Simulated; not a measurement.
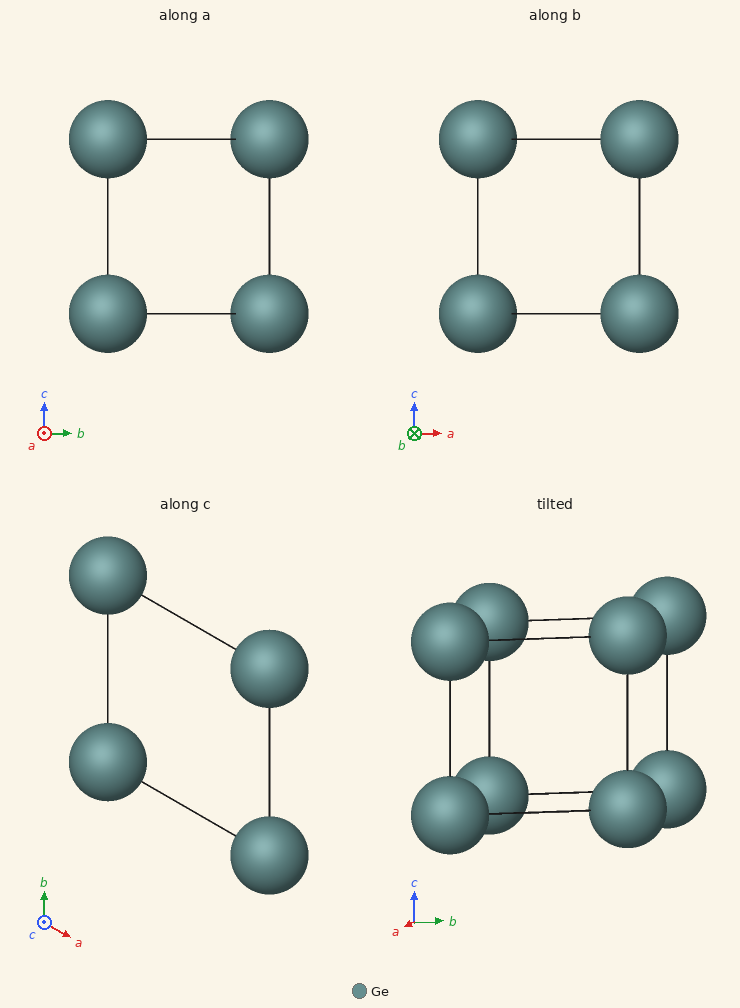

We look at a spheres-only model of the crystal along the a axis, along the b axis, along the c axis and slightly off an axis. Atoms at the boundary of the conventional unit cell (the box) are drawn once for each face, edge or corner they touch.

Lattice parameters: a = 2.8788 Å, b = 2.8788 Å, c = 2.6935 Å, α = 90.000°, β = 90.000°, γ = 120.000°.

### Transcribe the picture into a CIF with its space group and independent sites.

```cif
data_structure
_symmetry_space_group_name_H-M 'P 6/m m m'
_symmetry_Int_Tables_number 191
_cell_length_a 2.8788
_cell_length_b 2.8788
_cell_length_c 2.6935
_cell_angle_alpha 90.000
_cell_angle_beta 90.000
_cell_angle_gamma 120.000
_cell_volume 19.33
loop_
_atom_site_label
_atom_site_type_symbol
_atom_site_symmetry_multiplicity
_atom_site_Wyckoff_symbol
_atom_site_fract_x
_atom_site_fract_y
_atom_site_fract_z
_atom_site_occupancy
Ge1 Ge 1 a 0.0000 0.0000 0.0000 1
```

Provenance: a random cell made by a generator, so it need not be a real form of the element. The structure drawn was relaxed with DFT PBE, scalar-relativistic, plane waves, PAW.

Run time: the PBE cell relaxation behind this took 48 s (wall time) on one thread of Intel Xeon Platinum 8259CL (Skylake/Cascade Lake), with a peak memory of 0.51 GiB. The command was `dft run input.yaml --threads 1 --pin off --max-ram 2560MiB --backend cpu --events-out ev --progress --plain --runs-dir out`. The host was shared, so the time is rough. The program was a development build.
